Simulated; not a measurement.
Cu: geometry relaxation

The run: geometry relaxation of Cu (1 atom in the cell). Method and program: DFT PBE, scalar-relativistic, plane waves, PAW, no spin polarisation.

The structure was made by a generator, so it may or may not be a known phase.

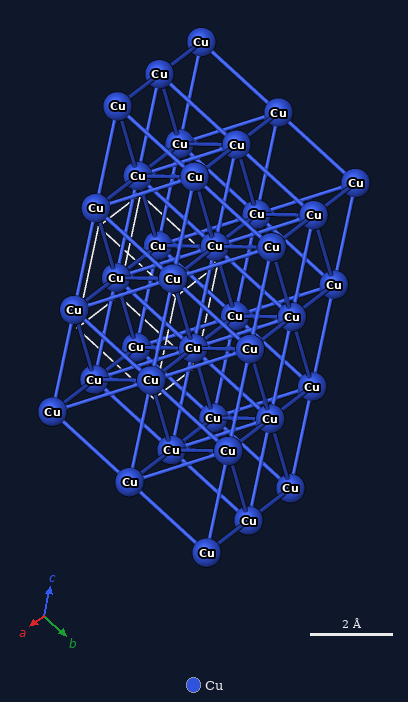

Figure 1. The input geometry (ball-and-stick view of the cell of the calculation, repeated 3 × 3 × 3, seen slightly off an axis).

### Results in brief

```tsv
quantity	value
outcome	converged
space group (tolerance 0.01 Å)	I4/mmm (139) → Fm-3m (225)
electrons treated	19
free energy	−6625.1754 eV
Fermi energy	16.540 eV
gap on the k-point mesh	none (metallic)
pressure	0.00 GPa
final volume	11.95 Å³
largest force (length of the vector) at the end	under 0.001 eV/Å
final cell	a = 2.566 Å, b = 2.566 Å, c = 2.566 Å, α = 119.98°, β = 119.98°, γ = 90.03°
hardware	1 thread of Arm Neoverse V2, 24 GiB of memory available, shared host
wall time	2.1 min
peak memory	0.66 GiB
```

### The input
```yaml
crystal:
  lattice:
    - [-1.2694816008, 1.2694816008, 1.8589269166]
    - [1.2694816008, -1.2694816008, 1.8589269166]
    - [1.2694816008, 1.2694816008, -1.8589269166]
  atoms:
    - { symbol: Cu, position: [0.5, 0.5, 0.0] }
basis:
  ecutwfc: 420
kpoints:
  mp_grid: { grid: [30, 30, 30] }
hamiltonian:
  xc: pbe
scf:
  occupations: { method: gaussian, width: 0.1 }
output:
  forces: true
  stress: true
  eigenvalues: true
  write_density: true
  write_potential: true
  elf: true
  volumetric_format: npy
relax:
  adjacent_minimum: "off"
  f_tol: 0.01
  max_steps: 80
  cell: { stress_tol: 0.05 }
```

Launched with:
```bash
dft run input.yaml --threads 1 --pin off --max-ram 2560MiB --backend cpu --events-out ev --progress --plain --runs-dir out
```

### Output
```
Engine: dft, aarch64-unknown-linux-gnu
Pseudopotentials: kind: paw
Pseudopotential: Cu, paw, valence charge 19, recommended cutoff 420 eV (normal), Cu.paw
Functional definition: PBE
  parameter kappa = 0.804
  parameter beta = 0.06672455060314922
  exchange = pbe_x(kappa = kappa, mu = beta*pi^2/3)
  correlation = pbe_c(beta = beta)
Crystal: 1 atoms, lattice volume = 11.983 Å³
Basis set: ecut = 420 eV, 259 PW (Γ), exchange–correlation on 36×36×36 points (8 copies of the dense FFT grid, shifted against one another)
Bands: 14, of which v1, the nominal top of the filled ones, is band 10 counted from 1 (9 counted from 0)
Symmetry: 16 space group operations
Space group: I4/mmm (ITA 139), of the structure as read, at distance tolerance 2.3e-5 Å
k-points: 1992 of 27000
Non-local potential: Cu, projectors of the file, l = 0: 3, l = 1: 2, l = 2: 3, l = 3: 1
PAW form: soft (Blöchl's): semilocal exchange-correlation on the pseudo side does not see the compensation charge
PAW one-centre angular grid: Cu, 590 points (default); XC on 64 Gauss nodes
Initial density: superposition of atomic densities (neutral atoms: chi_scale 0, normalization atom), corrected by the library's trained network
Initial wavefunctions: pseudopotential atomic-orbital guess
Functional: x = pbe(κ = 0.804, μ = 0.2195149727645171), c = pbe(β = 0.06672455060314922)
SCF iter   1: F=—  HF=-6625.173324 eV  |F-HF|=—  |Δ(HF+E_count)|=         —  Δρ=7.38e-4  dr2=1.63e-5  ethr=1.77e-3  ⟨swp⟩=5.3  Hψ=138974  notcnv=0
preconditioner: auto → none  [metal: Δε(μ)=0.016 eV  Ē_g=16.873 eV  σ=0.100 eV  W_gap=0.09  n_scr=0 (ndim 8)  ℏωp=35.6 eV  f_vac=0.000  D(μ)=0.26/eV (n_scr^D=0)]
SCF iter   2: F=—  HF=-6625.173448 eV  |F-HF|=—  |Δ(HF+E_count)|=   1.24e-4  Δρ=3.79e-4  dr2=4.30e-6  ethr=8.60e-8  ⟨swp⟩=3.1  Hψ=71235  notcnv=0
SCF iter   3: F=—  HF=-6625.173462 eV  |F-HF|=—  |Δ(HF+E_count)|=   1.36e-5  Δρ=1.04e-4  dr2=4.62e-7  ethr=2.26e-8  ⟨swp⟩=2.0  Hψ=38053  notcnv=0
iter 4 did not close the SCF: its close was put off for the readings that it lacked (scf_convergence_deferred on its scf_iter line)
SCF iter   4: F=-6625.173462 eV  HF=-6625.173462 eV  |F-HF|=6.96e-8  |Δ(HF+E_count)|=   2.20e-7  Δρ=2.68e-5  dr2=1.91e-8  ethr=2.43e-9  ⟨swp⟩=2.0  Hψ=38071  notcnv=0
iter 5 did not close the SCF: its close was put off for the readings that it lacked (scf_convergence_deferred on its scf_iter line)
SCF iter   5: F=-6625.173462 eV  HF=-6625.173462 eV  |F-HF|=3.57e-10  |Δ(HF+E_count)|=   7.26e-8  Δρ=2.77e-6  dr2=1.76e-10  ethr=1.00e-10  ⟨swp⟩=2.1  Hψ=36099  notcnv=0
SCF iter   6: F=-6625.173462 eV  HF=-6625.173462 eV  |F-HF|=2.55e-11  |Δ(HF+E_count)|=  3.13e-10  Δρ=2.01e-7  dr2=1.73e-12  ethr=1.00e-12  ⟨swp⟩=4.9  Hψ=142890  notcnv=0
SCF 1 converged in 6 iterations: F = -6625.173462 eV  dr2 = 1.73e-12
  greatest PAW one-centre occupation: 1.000 electrons in one spin orbital (limit 2), on the Cu atom at site 0 (counted from 0), in its partial waves of l = 0
relax step   1: F+E_penalty+E_count = -6625.17346212 eV  Δ(F+E_penalty+E_count) = +0.000e0 eV  max|allowed force component| = 0.000e0 eV/Å  Δτ_max = 0.0000 Å  P = -0.321 GPa  Ω = 11.983 Å³  (6 SCF iters, dr2 threshold 1.00e-7 eV, accepted)
Crystal: 1 atoms, lattice volume = 11.967 Å³
Initial density: handed on by an earlier stage of this run
Initial wavefunctions: those handed on with the density
iter 1 solved again at ethr=2.11e-7 eV; its pass at ethr=3.10e-3 eV (dr2=4.01e-5 eV) is discarded
SCF iter   1: F=—  HF=-6625.174224 eV  |F-HF|=—  |Δ(HF+E_count)|=         —  Δρ=6.09e-4  dr2=2.52e-5  ethr=2.11e-7  ⟨swp⟩=2.3  Hψ=181030  notcnv=0
preconditioner: auto → none  [metal: Δε(μ)=0.005 eV  Ē_g=16.883 eV  σ=0.100 eV  W_gap=0.03  n_scr=0 (ndim 8)  ℏωp=35.6 eV  f_vac=0.000  D(μ)=0.25/eV (n_scr^D=0)]
SCF iter   2: F=—  HF=-6625.174217 eV  |F-HF|=—  |Δ(HF+E_count)|=   6.27e-6  Δρ=1.34e-4  dr2=7.90e-7  ethr=1.32e-7  ⟨swp⟩=2.4  Hψ=39159  notcnv=0
SCF iter   3: F=—  HF=-6625.174217 eV  |F-HF|=—  |Δ(HF+E_count)|=   2.11e-7  Δρ=5.59e-5  dr2=1.86e-7  ethr=4.16e-9  ⟨swp⟩=2.1  Hψ=38168  notcnv=0
iter 4 did not close the SCF: its close was put off for the readings that it lacked (scf_convergence_deferred on its scf_iter line)
SCF iter   4: F=-6625.174217 eV  HF=-6625.174217 eV  |F-HF|=3.86e-9  |Δ(HF+E_count)|=   2.22e-8  Δρ=6.39e-6  dr2=1.21e-9  ethr=9.77e-10  ⟨swp⟩=2.2  Hψ=36817  notcnv=0
iter 5 did not close the SCF: its close was put off for the readings that it lacked (scf_convergence_deferred on its scf_iter line)
SCF iter   5: F=-6625.174217 eV  HF=-6625.174217 eV  |F-HF|=9.09e-13  |Δ(HF+E_count)|=   4.14e-9  Δρ=2.56e-7  dr2=3.02e-12  ethr=6.39e-12  ⟨swp⟩=2.0  Hψ=42189  notcnv=0
SCF iter   6: F=-6625.174217 eV  HF=-6625.174217 eV  |F-HF|=1.82e-12  |Δ(HF+E_count)|=  2.73e-12  Δρ=3.50e-8  dr2=5.15e-14  ethr=1.00e-12  ⟨swp⟩=4.0  Hψ=116829  notcnv=0
SCF 2 converged in 6 iterations: F = -6625.174217 eV  dr2 = 5.15e-14
relax step   2: F+E_penalty+E_count = -6625.17421713 eV  Δ(F+E_penalty+E_count) = -7.550e-4 eV  max|allowed force component| = 0.000e0 eV/Å  Δτ_max = 0.0000 Å  P = -0.146 GPa  Ω = 11.967 Å³  energy of the carried Pulay correction = +1.104e-5 eV  (6 SCF iters, accepted)
Crystal: 1 atoms, lattice volume = 12.005 Å³
iter 1 solved again at ethr=7.63e-7 eV; its pass at ethr=3.10e-3 eV (dr2=1.45e-4 eV) is discarded
SCF iter   1: F=—  HF=-6625.175367 eV  |F-HF|=—  |Δ(HF+E_count)|=         —  Δρ=1.66e-3  dr2=1.63e-4  ethr=7.63e-7  ⟨swp⟩=2.1  Hψ=208844  notcnv=0
preconditioner: auto → none  [metal: Δε(μ)=0.020 eV  Ē_g=16.852 eV  σ=0.100 eV  W_gap=0.11  n_scr=0 (ndim 8)  ℏωp=35.5 eV  f_vac=0.000  D(μ)=0.24/eV (n_scr^D=0)]
SCF iter   2: F=—  HF=-6625.175334 eV  |F-HF|=—  |Δ(HF+E_count)|=   3.35e-5  Δρ=5.17e-4  dr2=1.21e-5  ethr=7.63e-7  ⟨swp⟩=2.0  Hψ=38580  notcnv=0
SCF iter   3: F=—  HF=-6625.175330 eV  |F-HF|=—  |Δ(HF+E_count)|=   3.51e-6  Δρ=1.66e-4  dr2=1.70e-6  ethr=6.36e-8  ⟨swp⟩=2.0  Hψ=38054  notcnv=0
iter 4 did not close the SCF: its close was put off for the readings that it lacked (scf_convergence_deferred on its scf_iter line)
SCF iter   4: F=-6625.175331 eV  HF=-6625.175331 eV  |F-HF|=5.21e-8  |Δ(HF+E_count)|=   2.14e-7  Δρ=2.53e-5  dr2=1.97e-8  ethr=8.93e-9  ⟨swp⟩=2.2  Hψ=38728  notcnv=0
iter 5 did not close the SCF: its close was put off for the readings that it lacked (scf_convergence_deferred on its scf_iter line)
SCF iter   5: F=-6625.175331 eV  HF=-6625.175331 eV  |F-HF|=5.00e-11  |Δ(HF+E_count)|=   5.65e-8  Δρ=1.56e-6  dr2=9.13e-11  ethr=1.04e-10  ⟨swp⟩=2.0  Hψ=38722  notcnv=0
SCF iter   6: F=-6625.175331 eV  HF=-6625.175331 eV  |F-HF|=2.73e-12  |Δ(HF+E_count)|=  2.64e-11  Δρ=1.37e-7  dr2=9.41e-13  ethr=1.00e-12  ⟨swp⟩=4.6  Hψ=139896  notcnv=0
SCF 3 converged in 6 iterations: F = -6625.175331 eV  dr2 = 9.41e-13
relax step   3: F+E_penalty+E_count = -6625.17533072 eV  Δ(F+E_penalty+E_count) = -1.114e-3 eV  max|allowed force component| = 0.000e0 eV/Å  Δτ_max = 0.0000 Å  P = -0.622 GPa  Ω = 12.005 Å³  energy of the carried Pulay correction = -2.351e-5 eV  (6 SCF iters, accepted)
Crystal: 1 atoms, lattice volume = 11.946 Å³
iter 1 solved again at ethr=1.41e-6 eV; its pass at ethr=3.10e-3 eV (dr2=2.69e-4 eV) is discarded
SCF iter   1: F=—  HF=-6625.175538 eV  |F-HF|=—  |Δ(HF+E_count)|=         —  Δρ=1.86e-3  dr2=2.64e-4  ethr=1.41e-6  ⟨swp⟩=2.0  Hψ=174811  notcnv=0
preconditioner: auto → none  [metal: Δε(μ)=0.021 eV  Ē_g=16.893 eV  σ=0.100 eV  W_gap=0.12  n_scr=0 (ndim 8)  ℏωp=35.6 eV  f_vac=0.000  D(μ)=0.24/eV (n_scr^D=0)]
SCF iter   2: F=—  HF=-6625.175486 eV  |F-HF|=—  |Δ(HF+E_count)|=   5.16e-5  Δρ=1.44e-4  dr2=1.63e-6  ethr=1.39e-6  ⟨swp⟩=2.2  Hψ=38335  notcnv=0
SCF iter   3: F=—  HF=-6625.175480 eV  |F-HF|=—  |Δ(HF+E_count)|=   6.14e-6  Δρ=9.87e-5  dr2=9.90e-7  ethr=8.59e-9  ⟨swp⟩=2.3  Hψ=42584  notcnv=0
iter 4 did not close the SCF: its close was put off for the readings that it lacked (scf_convergence_deferred on its scf_iter line)
SCF iter   4: F=-6625.175480 eV  HF=-6625.175480 eV  |F-HF|=5.92e-9  |Δ(HF+E_count)|=   2.67e-7  Δρ=1.02e-5  dr2=3.70e-9  ethr=5.21e-9  ⟨swp⟩=2.6  Hψ=39269  notcnv=0
iter 5 did not close the SCF: its close was put off for the readings that it lacked (scf_convergence_deferred on its scf_iter line)
SCF iter   5: F=-6625.175480 eV  HF=-6625.175480 eV  |F-HF|=2.71e-10  |Δ(HF+E_count)|=   1.19e-8  Δρ=1.90e-6  dr2=1.55e-10  ethr=1.95e-11  ⟨swp⟩=2.0  Hψ=46863  notcnv=0
SCF iter   6: F=-6625.175480 eV  HF=-6625.175480 eV  |F-HF|=9.09e-13  |Δ(HF+E_count)|=  5.55e-11  Δρ=8.31e-8  dr2=2.36e-13  ethr=1.00e-12  ⟨swp⟩=4.3  Hψ=131592  notcnv=0
SCF 4 converged in 6 iterations: F = -6625.175480 eV  dr2 = 2.36e-13
relax step   4: F+E_penalty+E_count = -6625.17547954 eV  Δ(F+E_penalty+E_count) = -1.488e-4 eV  max|allowed force component| = 0.000e0 eV/Å  Δτ_max = 0.0000 Å  P = +0.068 GPa  Ω = 11.946 Å³  energy of the carried Pulay correction = +2.121e-5 eV  (6 SCF iters, accepted)
Crystal: 1 atoms, lattice volume = 11.952 Å³
iter 1 solved again at ethr=1.36e-8 eV; its pass at ethr=3.10e-3 eV (dr2=2.58e-6 eV) is discarded
SCF iter   1: F=—  HF=-6625.175478 eV  |F-HF|=—  |Δ(HF+E_count)|=         —  Δρ=1.82e-4  dr2=2.55e-6  ethr=1.36e-8  ⟨swp⟩=2.0  Hψ=175357  notcnv=0
preconditioner: auto → none  [metal: Δε(μ)=0.021 eV  Ē_g=16.899 eV  σ=0.100 eV  W_gap=0.12  n_scr=0 (ndim 8)  ℏωp=35.6 eV  f_vac=0.000  D(μ)=0.24/eV (n_scr^D=0)]
SCF iter   2: F=—  HF=-6625.175476 eV  |F-HF|=—  |Δ(HF+E_count)|=   1.38e-6  Δρ=1.41e-5  dr2=1.54e-8  ethr=1.34e-8  ⟨swp⟩=2.2  Hψ=38346  notcnv=0
iter 3 did not close the SCF: its close was put off for the readings that it lacked (scf_convergence_deferred on its scf_iter line)
SCF iter   3: F=-6625.175476 eV  HF=-6625.175476 eV  |F-HF|=5.93e-9  |Δ(HF+E_count)|=   1.95e-8  Δρ=9.72e-6  dr2=9.59e-9  ethr=8.12e-11  ⟨swp⟩=2.4  Hψ=43400  notcnv=0
iter 4 did not close the SCF: its close was put off for the readings that it lacked (scf_convergence_deferred on its scf_iter line)
SCF iter   4: F=-6625.175476 eV  HF=-6625.175476 eV  |F-HF|=6.18e-11  |Δ(HF+E_count)|=   2.60e-9  Δρ=1.02e-6  dr2=3.59e-11  ethr=5.05e-11  ⟨swp⟩=2.5  Hψ=38303  notcnv=0
iter 5 did not close the SCF: its close was put off for the readings that it lacked (scf_convergence_deferred on its scf_iter line)
SCF iter   5: F=-6625.175476 eV  HF=-6625.175476 eV  |F-HF|=3.64e-12  |Δ(HF+E_count)|=  1.20e-10  Δρ=1.85e-7  dr2=1.50e-12  ethr=1.00e-12  ⟨swp⟩=2.2  Hψ=45624  notcnv=0
SCF iter   6: F=-6625.175476 eV  HF=-6625.175476 eV  |F-HF|=9.09e-13  |Δ(HF+E_count)|=    0.00e0  Δρ=8.22e-9  dr2=2.36e-15  ethr=1.00e-12  ⟨swp⟩=3.8  Hψ=108752  notcnv=0
SCF 5 converged in 6 iterations: F = -6625.175476 eV  dr2 = 2.36e-15
relax step   5: F+E_penalty+E_count = -6625.17547637 eV  Δ(F+E_penalty+E_count) = +3.174e-6 eV  max|allowed force component| = 0.000e0 eV/Å  Δτ_max = 0.0000 Å  P = -0.001 GPa  Ω = 11.952 Å³  energy of the carried Pulay correction = +1.680e-5 eV  (6 SCF iters, accepted)
Initial wavefunctions: pseudopotential atomic-orbital guess (no wavefunctions were taken with the density)
iter 1 solved again at ethr=4.15e-9 eV; its pass at ethr=3.10e-3 eV (dr2=7.89e-7 eV) is discarded
SCF iter   1: F=—  HF=-6625.175334 eV  |F-HF|=—  |Δ(HF+E_count)|=         —  Δρ=5.27e-4  dr2=7.47e-7  ethr=4.15e-9  ⟨swp⟩=3.0  Hψ=224616  notcnv=0
preconditioner: auto → none  [metal: Δε(μ)=0.021 eV  Ē_g=16.898 eV  σ=0.100 eV  W_gap=0.12  n_scr=0 (ndim 8)  ℏωp=35.6 eV  f_vac=0.000  D(μ)=0.24/eV (n_scr^D=0)]
SCF iter   2: F=—  HF=-6625.175405 eV  |F-HF|=—  |Δ(HF+E_count)|=   7.11e-5  Δρ=2.64e-4  dr2=1.95e-7  ethr=3.93e-9  ⟨swp⟩=1.0  Hψ=27888  notcnv=0
SCF iter   3: F=—  HF=-6625.175429 eV  |F-HF|=—  |Δ(HF+E_count)|=   2.39e-5  Δρ=1.65e-5  dr2=1.46e-8  ethr=1.03e-9  ⟨swp⟩=1.5  Hψ=29741  notcnv=0
SCF iter   4: F=—  HF=-6625.175429 eV  |F-HF|=—  |Δ(HF+E_count)|=   1.25e-8  Δρ=2.63e-6  dr2=1.58e-10  ethr=7.67e-11  ⟨swp⟩=2.2  Hψ=36849  notcnv=0
iter 5 did not close the SCF: its close was put off for the readings that it lacked (scf_convergence_deferred on its scf_iter line)
SCF iter   5: F=-6625.175429 eV  HF=-6625.175429 eV  |F-HF|=2.73e-12  |Δ(HF+E_count)|=   1.67e-9  Δρ=3.22e-7  dr2=7.34e-12  ethr=1.00e-12  ⟨swp⟩=1.8  Hψ=33787  notcnv=0
SCF iter   6: F=-6625.175429 eV  HF=-6625.175429 eV  |F-HF|=0.00e0  |Δ(HF+E_count)|=  2.73e-12  Δρ=5.76e-8  dr2=2.59e-13  ethr=1.00e-12  ⟨swp⟩=3.2  Hψ=102908  notcnv=0
SCF 6 converged in 6 iterations: F = -6625.175429 eV  dr2 = 2.59e-13
relax step   6: F+E_penalty+E_count = -6625.17542881 eV  Δ(F+E_penalty+E_count) = +4.756e-5 eV  max|allowed force component| = 0.000e0 eV/Å  Δτ_max = 0.0000 Å  P = +0.002 GPa  Ω = 11.952 Å³  stress off target by 2.18e-2 GPa  SCF on the basis re-selected at this cell (its energy is not comparable with the rows above)  (6 SCF iters)
```

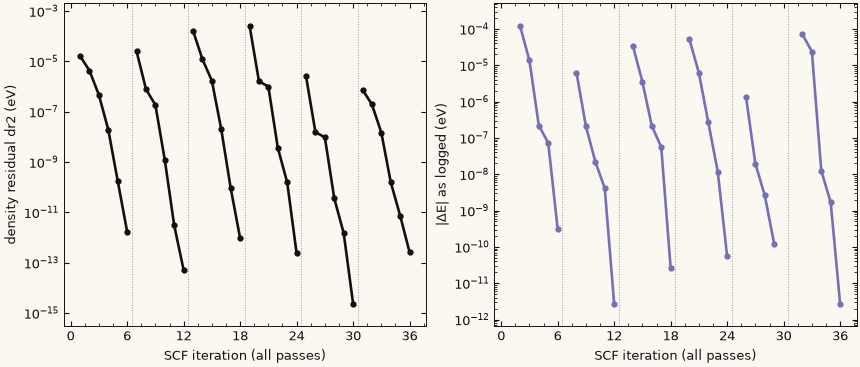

Figure 2. Convergence of the self-consistent field: density residual dr2 and size of the energy change against the SCF iteration. The dotted lines part the SCF passes of the relaxation: geometry steps, rejected trials and re-solves on a re-selected basis. The 6 passes take 6 iterations each, 36 in all.

```
basis re-selected at this cell: Δ(F+E_penalty+E_count) = +4.756e-5 eV, ΔP = +0.002 GPa vs the last step (what re-selecting the basis moved, of the pressure what is left beyond the Pulay correction that the steps carried, after the strain that the cell walked since its last selection, with what the two solves' SCF thresholds leave and, on support functions, any second-order correction that the steps lacked; it is no measure of the basis error at this ecutwfc). This SCF's stress stands 2.18e-2 GPa from its target on what of the cell is left free (relax.cell.stress_tol is 5.00e-2 GPa) and its largest allowed force component is 0.00e0 eV/Å (relax.f_tol is 1.00e-2 eV/Å): within both
SCF converged after 6 iterations
Free energy (F): -6625.175429 eV
Harris-Foulkes:  -6625.175429 eV  (|F-HF|=0.00e0)
Internal energy: -6625.174207 eV  (E = F + TS)
E sigma→0 (E₀):  -6625.174818 eV
Entropy (-TS):   -0.001222 eV (-1.222 meV/atom)
Fermi energy:    16.540198 eV
--- Per-component energies (eV) ---
  E_band       = -363.586275
  E_kinetic    = 299.797112
  E_local      = -4072.196220  (includes V_loc(G=0)·N_el)
  E_nonlocal   = 389.879366
  E_hartree    = 1793.188904
  E_xc         = -89.487398
  E_vxc        = -115.476757  (∫ρ·V_xc dr)
  E_paw        = -1662.944976  (= ΣΔE_a)
  E_vpaw       = -451.967864  (= ΣTr[D̂ρ^β])
  E_aug_tail   = 0.000243  (compensation charges beyond the density's cutoff)
  E_ewald      = -3283.411238
  E_smearing   = -0.001222  (= −TS)
  E_closure    = -0.000000  (closes the sum)
  Σ components = -6625.175429   (vs F -6625.175429, Δ=0.00e0)
--- Forces (eV/Å), atoms counted from 1 ---
  atom   1  Cu     0.00000000    -0.00000000     0.00000000
  max |Σ_I F_I| component: 3.94e-30 eV/Å
--- Stress (GPa, compression-positive) ---
       -0.008089       0.000000       0.000000
        0.000000      -0.008089      -0.000000
       -0.000000       0.000000       0.021793
  P = ⅓ Tr σ = 0.0019 GPa (0.019 kbar)
--- Band table (eV; the first three rows and the last of 1992) ---
  k-point 0: bands = ["-96.0350", "-53.3497", "-53.3497", "-53.3496", "7.1935", "13.5454", "13.5454", "13.5479", "14.3628", "14.3653", "39.0235", "41.4320", "41.4320", "41.4334"]
  k-point 1: bands = ["-96.0348", "-53.3508", "-53.3501", "-53.3501", "7.2472", "13.5294", "13.5581", "13.5606", "14.3489", "14.3706", "38.8207", "40.8099", "40.8112", "41.2084"]
  k-point 2: bands = ["-96.0342", "-53.3540", "-53.3514", "-53.3513", "7.4076", "13.4823", "13.5962", "13.5985", "14.3064", "14.3878", "38.3278", "39.6596", "39.6607", "40.6388"]
  k-point 1991: bands = ["-96.0177", "-53.4472", "-53.3891", "-53.3891", "11.7022", "12.1623", "14.9113", "15.0719", "15.0719", "17.9769", "23.5437", "29.4341", "29.4341", "33.9484"]
--- Relaxed structure (5 steps of the walk, 5 accepted, 1 SCFs on fresh bases) ---
  F+E_penalty+E_count = -6625.17542881 eV   max|allowed force component| = 0.000e0 eV/Å   (the final SCF, on the basis selected at the relaxed cell)
  cell:  # Å, volume = 11.9517 Å³
    - [-1.283395650388749, 1.283395650388749, 1.8140484788971811]
    - [1.283395650388749, -1.283395650388749, 1.8140484788971811]
    - [1.283395650388749, 1.283395650388749, -1.8140484788971811]
  atoms:
    - { symbol: Cu, position: [0.5, 0.5, 3.6190186607846705e-35] }
```

### Trajectory as extended XYZ (Å, eV, eV/Å), 6 frames, from step=1 to step=6
```
1
Lattice="-1.2695 1.2695 1.8589 1.2695 -1.2695 1.8589 1.2695 1.2695 -1.8589" Properties=species:S:1:pos:R:3:forces:R:3 step=1 energy=-6625.17346 pressure_GPa=-0.32
Cu    0.0000    0.0000    1.8589    0.0000   0.0000   0.0000
1
Lattice="-1.2719 1.2719 1.8494 1.2719 -1.2719 1.8494 1.2719 1.2719 -1.8494" Properties=species:S:1:pos:R:3:forces:R:3 step=2 energy=-6625.17422 pressure_GPa=-0.15
Cu    0.0000    0.0000    1.8494    0.0000   0.0000   0.0000
1
Lattice="-1.2850 1.2850 1.8175 1.2850 -1.2850 1.8175 1.2850 1.2850 -1.8175" Properties=species:S:1:pos:R:3:forces:R:3 step=3 energy=-6625.17533 pressure_GPa=-0.62
Cu    0.0000    0.0000    1.8175    0.0000   0.0000   0.0000
1
Lattice="-1.2832 1.2832 1.8139 1.2832 -1.2832 1.8139 1.2832 1.2832 -1.8139" Properties=species:S:1:pos:R:3:forces:R:3 step=4 energy=-6625.17548 pressure_GPa=0.07
Cu    0.0000    0.0000    1.8139    0.0000   0.0000   0.0000
1
Lattice="-1.2834 1.2834 1.8140 1.2834 -1.2834 1.8140 1.2834 1.2834 -1.8140" Properties=species:S:1:pos:R:3:forces:R:3 step=5 energy=-6625.17548 pressure_GPa=-0.00
Cu    0.0000    0.0000    1.8140    0.0000   0.0000   0.0000
1
Lattice="-1.2834 1.2834 1.8140 1.2834 -1.2834 1.8140 1.2834 1.2834 -1.8140" Properties=species:S:1:pos:R:3:forces:R:3 step=6 energy=-6625.17543 pressure_GPa=0.00
Cu    0.0000    0.0000    1.8140    0.0000   0.0000   0.0000
```

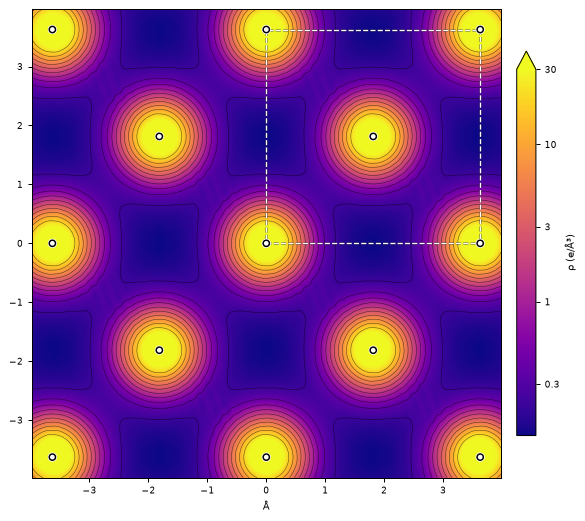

Figure 3. Valence pseudo-density on the (010) plane of the conventional cell. Circles mark the nuclei in the plane (Cu). Cu–Cu (2.57 Å): ρ is about 0.26 e/Å³ halfway. Away from the nuclei the density in this plane falls to 0.14 e/Å³ at its lowest. The plotted fields are those of the smooth pseudo-waves, so they aren't physical inside the PAW spheres.
